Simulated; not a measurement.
# What a change does: geometry relaxation on C

System: C (1 atom in the cell).
Method of run 1: DFT, PBE, PAW with the program's default frozen-core files, scalar-relativistic, no spin polarisation.

The structure was built on a prototype by a generator; it need not be a known phase. Text and figures count atoms from 1; the logs count them from 0 in places.

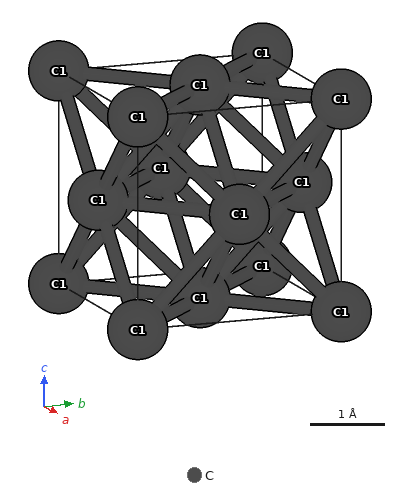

Fig. 1: The starting structure (ball-and-stick view of the cell 4 times as large as that of the calculation, set on its symmetry axes, seen slightly off an axis; atoms are numbered from 1 in the order of the input). An atom can appear more than once, as a periodic image.

The input, run 1:
```yaml
crystal:
  lattice:
    - [0.0, 1.4812480342, 1.4812480342]
    - [1.4812480342, 0.0, 1.4812480342]
    - [1.4812480342, 1.4812480342, 0.0]
  atoms:
    - { symbol: C, position: [0.0, 0.0, 0.0] }
kpoints:
  mp_grid: { grid: [25, 25, 25] }
scf:
  occupations: { method: fermi_dirac, width: 0.05 }
hamiltonian:
  xc: pbe
  pseudopotentials: { kind: paw }
output:
  forces: true
  stress: true
  write_density: true
  write_potential: true
  elf: true
  volumetric_format: npy
relax:
  f_tol: 0.005
  max_steps: 40
  cell: {}
```

Launched with:
```bash
dft run input.yaml --threads 1 --pin off --max-ram 3584MiB --backend cpu --events-out ev --progress --plain --runs-dir out
```

Hardware: 1 thread of Arm Neoverse V1, 24 GiB of memory available, shared host.

Output, shortened to warnings, some set-up lines, iterations and results (run 1):
```
Basis set: ecut = 420 eV, 137 PW (Γ), exchange–correlation on 30×30×30 points (8 copies of the dense FFT grid, shifted against one another)
Symmetry: 48 space group operations
k-points: 455 of 15625
Initial density: superposition of atomic densities (neutral atoms: chi_scale 0, normalization atom), corrected by the library's trained network
[...]
SCF iter   1: F=—  HF=-246.319118 eV  |F-HF|=—  |Δ(HF+E_count)|=         —  Δρ=2.89e-3  dr2=7.40e-5  ethr=1.77e-3  ⟨swp⟩=4.9  Hψ=21252  notcnv=0
SCF iter   2: F=—  HF=-246.319242 eV  |F-HF|=—  |Δ(HF+E_count)|=   1.25e-4  Δρ=1.53e-3  dr2=2.93e-5  ethr=1.85e-6  ⟨swp⟩=1.7  Hψ=6880  notcnv=0
SCF iter   3: F=—  HF=-246.319342 eV  |F-HF|=—  |Δ(HF+E_count)|=   1.00e-4  Δρ=4.23e-4  dr2=7.00e-6  ethr=7.32e-7  ⟨swp⟩=2.0  Hψ=3517  notcnv=0
SCF iter   4: F=—  HF=-246.319340 eV  |F-HF|=—  |Δ(HF+E_count)|=   2.28e-6  Δρ=1.72e-4  dr2=1.14e-6  ethr=1.75e-7  ⟨swp⟩=1.0  Hψ=2628  notcnv=0
SCF iter   5: F=-246.319340 eV  HF=-246.319340 eV  |F-HF|=1.20e-9  |Δ(HF+E_count)|=   3.98e-7  Δρ=8.43e-6  dr2=2.68e-9  ethr=2.86e-8  ⟨swp⟩=2.0  Hψ=3510  notcnv=0
[... 40 lines ...]
SCF iter   1: F=—  HF=-246.371959 eV  |F-HF|=—  |Δ(HF+E_count)|=         —  Δρ=2.65e-5  dr2=8.76e-9  ethr=8.25e-7  ⟨swp⟩=2.4  Hψ=28278  notcnv=0
SCF iter   2: F=—  HF=-246.371959 eV  |F-HF|=—  |Δ(HF+E_count)|=   6.94e-7  Δρ=1.35e-5  dr2=2.28e-9  ethr=2.19e-10  ⟨swp⟩=1.8  Hψ=3125  notcnv=0
SCF iter   3: F=-246.371959 eV  HF=-246.371959 eV  |F-HF|=4.49e-12  |Δ(HF+E_count)|=   5.32e-9  Δρ=3.17e-7  dr2=9.74e-13  ethr=1.00e-12  ⟨swp⟩=3.0  Hψ=9544  notcnv=0
SCF 9 converged in 3 iterations: F = -246.371959 eV  dr2 = 9.74e-13
relax step   9: F+E_penalty+E_count = -246.37195937 eV  Δ(F+E_penalty+E_count) = -1.428e-4 eV  max|allowed force component| = 0.000e0 eV/Å  Δτ_max = 0.0000 Å  P = +0.017 GPa  …
basis re-selected at this cell: Δ(F+E_penalty+E_count) = -1.428e-4 eV, ΔP = +0.016 GPa vs the last step (what re-selecting the basis moved, of the pressure what is left beyond the Pulay correction that the steps carried, after the strain that the cell walked since its last selection, with what the …
SCF converged after 3 iterations
Free energy (F): -246.371959 eV
Harris-Foulkes:  -246.371959 eV  (|F-HF|=4.49e-12)
Internal energy: -246.369037 eV  (E = F + TS)
E sigma→0 (E₀):  -246.370498 eV
Entropy (-TS):   -0.002922 eV (-2.922 meV/atom)
Fermi energy:    10.412057 eV
--- Per-component energies (eV) ---
  E_band       = 12.860481
  E_kinetic    = 77.091793
  E_local      = -43.421031  (includes V_loc(G=0)·N_el)
  E_nonlocal   = 28.803250
  E_hartree    = 5.654162
  E_xc         = -46.090715
  E_vxc        = -56.959750  (∫ρ·V_xc dr)
  E_paw        = -97.104884  (= ΣΔE_a)
  E_vpaw       = -3.962106  (= ΣTr[D̂ρ^β])
  E_aug_tail   = 0.000001  (compensation charges beyond the density's cutoff)
  E_ewald      = -171.301613
  E_smearing   = -0.002922  (= −TS)
  E_closure    = 0.000000  (closes the sum)
  Σ components = -246.371959   (vs F -246.371959, Δ=0.00e0)
--- Forces (eV/Å), atoms counted from 1 ---
  atom   1  C      0.00000000     0.00000000     0.00000000
  max |Σ_I F_I| component: 3.60e-33 eV/Å
--- Stress (GPa, compression-positive) ---
        0.016802       0.000000       0.000000
        0.000000       0.016802       0.000000
        0.000000       0.000000       0.016802
  P = ⅓ Tr σ = 0.0168 GPa (0.168 kbar)
--- Relaxed structure (7 steps of the walk, 7 accepted, 2 SCFs on fresh bases) ---
  F+E_penalty+E_count = -246.37195937 eV   max|allowed force component| = 0.000e0 eV/Å   (the final SCF, on the basis selected at the relaxed cell)
  cell:  # Å, volume = 7.3276 Å³
    - [1.0393922024890894e-31, 1.5416174414986046, 1.5416174414986046]
    - [1.5416174414986046, 1.0486912565915233e-31, 1.5416174414986046]
    - [1.5416174414986046, 1.5416174414986046, 1.0324497581654688e-31]
  atoms:
    - { symbol: C, position: [0.0, 0.0, 0.0] }
```

For run 2 the input was changed thus:
```diff
+basis:
+  ecutwfc: "18.4 Ry"
```

What does this change do to the results?

The free energy of run 2 is 337.3 meV per atom higher, which measures how much it depends on this numerical setting. The volume per atom goes from 7.33 to 7.77 Å³. More plane waves can only lower the energy of a fixed Hamiltonian, so the higher cutoff gives the lower value. The SCF takes 53 iterations over all geometry steps against 32.

Output, shortened to warnings, some set-up lines, iterations and results (run 2):
```
Warning: basis.ecutwfc = 250.34475346308957 eV is below the records' recommended 420 eV, and the density's cutoff is lower with it unless basis.ecutrho_ratio is high enough to keep the records' density cutoff: compare with a run at a higher cutoff
Basis set: ecut = 250.34475346308957 eV, 59 PW (Γ), exchange–correlation on 24×24×24 points (8 copies of the dense FFT grid, shifted against one another)
Symmetry: 48 space group operations
k-points: 455 of 15625
Initial density: superposition of atomic densities (neutral atoms: chi_scale 0, normalization atom), corrected by the library's trained network
[...]
SCF iter   1: F=—  HF=-245.927242 eV  |F-HF|=—  |Δ(HF+E_count)|=         —  Δρ=2.26e-2  dr2=9.29e-3  ethr=1.77e-3  ⟨swp⟩=4.4  Hψ=19838  notcnv=0
SCF iter   2: F=—  HF=-245.927500 eV  |F-HF|=—  |Δ(HF+E_count)|=   2.58e-4  Δρ=1.06e-2  dr2=1.80e-3  ethr=2.32e-4  ⟨swp⟩=2.0  Hψ=7344  notcnv=0  defer=103
SCF iter   3: F=—  HF=-245.928330 eV  |F-HF|=—  |Δ(HF+E_count)|=   8.30e-4  Δρ=1.12e-3  dr2=3.68e-5  ethr=4.49e-5  ⟨swp⟩=2.4  Hψ=4272  notcnv=0  defer=103
SCF iter   4: F=—  HF=-245.928345 eV  |F-HF|=—  |Δ(HF+E_count)|=   1.47e-5  Δρ=6.93e-4  dr2=1.89e-5  ethr=9.19e-7  ⟨swp⟩=2.2  Hψ=3500  notcnv=0  defer=103
SCF iter   5: F=—  HF=-245.928338 eV  |F-HF|=—  |Δ(HF+E_count)|=   6.25e-6  Δρ=2.47e-4  dr2=2.40e-6  ethr=4.72e-7  ⟨swp⟩=1.0  Hψ=2627  notcnv=0  defer=103
[... 69 lines ...]
SCF iter   2: F=—  HF=-246.034632 eV  |F-HF|=—  |Δ(HF+E_count)|=   9.43e-6  Δρ=2.12e-5  dr2=9.26e-9  ethr=1.39e-9  ⟨swp⟩=1.8  Hψ=3252  notcnv=0
SCF iter   3: F=—  HF=-246.034632 eV  |F-HF|=—  |Δ(HF+E_count)|=   6.38e-9  Δρ=2.62e-6  dr2=1.72e-10  ethr=2.32e-10  ⟨swp⟩=2.1  Hψ=3589  notcnv=0
SCF iter   4: F=-246.034632 eV  HF=-246.034632 eV  |F-HF|=5.40e-13  |Δ(HF+E_count)|=  2.02e-10  Δρ=1.64e-7  dr2=1.43e-12  ethr=1.00e-12  ⟨swp⟩=3.9  Hψ=6782  notcnv=0
SCF 13 converged in 4 iterations: F = -246.034632 eV  dr2 = 1.43e-12
relax step  13: F+E_penalty+E_count = -246.03463179 eV  Δ(F+E_penalty+E_count) = +1.518e-3 eV  max|allowed force component| = 0.000e0 eV/Å  Δτ_max = 0.0000 Å  P = +0.006 GPa  …
basis re-selected at this cell: Δ(F+E_penalty+E_count) = +1.518e-3 eV, ΔP = +0.005 GPa vs the last step (what re-selecting the basis moved, of the pressure what is left beyond the Pulay correction that the steps carried, after the strain that the cell walked since its last selection, with what the …
SCF converged after 4 iterations
Free energy (F): -246.034632 eV
Harris-Foulkes:  -246.034632 eV  (|F-HF|=5.40e-13)
Internal energy: -246.031665 eV  (E = F + TS)
E sigma→0 (E₀):  -246.033149 eV
Entropy (-TS):   -0.002966 eV (-2.966 meV/atom)
Fermi energy:    9.553227 eV
--- Per-component energies (eV) ---
  E_band       = 10.354044
  E_kinetic    = 76.155308
  E_local      = -45.209190  (includes V_loc(G=0)·N_el)
  E_nonlocal   = 27.597686
  E_hartree    = 5.993225
  E_xc         = -45.964093
  E_vxc        = -56.771373  (∫ρ·V_xc dr)
  E_paw        = -96.615845  (= ΣΔE_a)
  E_vpaw       = -3.404828  (= ΣTr[D̂ρ^β])
  E_aug_tail   = -0.000015  (compensation charges beyond the density's cutoff)
  E_ewald      = -167.988742
  E_smearing   = -0.002966  (= −TS)
  E_closure    = 0.000000  (closes the sum)
  Σ components = -246.034632   (vs F -246.034632, Δ=0.00e0)
--- Forces (eV/Å), atoms counted from 1 ---
  atom   1  C      0.00000000    -0.00000000    -0.00000000
  max |Σ_I F_I| component: 2.05e-33 eV/Å
--- Stress (GPa, compression-positive) ---
        0.005900       0.000000       0.000000
        0.000000       0.005900       0.000000
        0.000000      -0.000000       0.005900
  P = ⅓ Tr σ = 0.0059 GPa (0.059 kbar)
--- Relaxed structure (9 steps of the walk, 9 accepted, 4 SCFs on fresh bases) ---
  F+E_penalty+E_count = -246.03463179 eV   max|allowed force component| = 0.000e0 eV/Å   (the final SCF, on the basis selected at the relaxed cell)
  cell:  # Å, volume = 7.7697 Å³
    - [2.1010446483944367e-33, 1.5720193590251994, 1.5720193590251994]
    - [1.5720193590251994, -4.2116418129917294e-34, 1.5720193590251994]
    - [1.5720193590251994, 1.5720193590251994, -3.8215290246716928e-34]
  atoms:
    - { symbol: C, position: [0.0, 0.0, 0.0] }
```

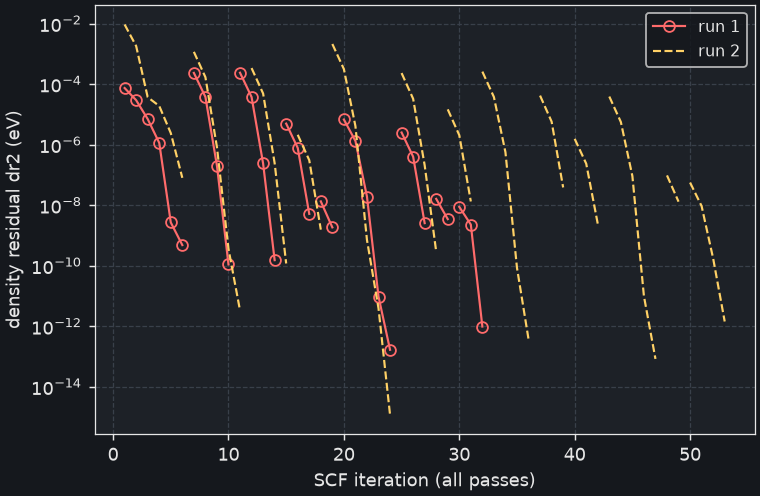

Fig. 2: Convergence of the two runs: density residual dr2 against the SCF iteration. A break in a curve parts two SCF passes. Run 1 takes 32 iterations in all, and run 2 takes 53.

The two runs side by side:

| quantity | run 1 | run 2 |
| --- | --- | --- |
| outcome | converged | converged |
| free energy per atom (eV) | −246.3720 | −246.0346 |
| energy per atom, smearing taken to zero (eV) | −246.3705 | −246.0331 |
| pressure (GPa) | 0.02 | 0.01 |
| volume per atom (Å³) | 7.33 | 7.77 |
| largest force (eV/Å) | 0.000 | 0.000 |
| SCF iterations | 32 | 53 |
| irreducible k-points | 455 | 455 |
| wall time (shared host) | 15 s | 18 s |

For run 2: These settings are looser than, or depart from, a standard set-up, so the numbers are not reference values for this system. Warnings: the cutoff is below the recommended one.
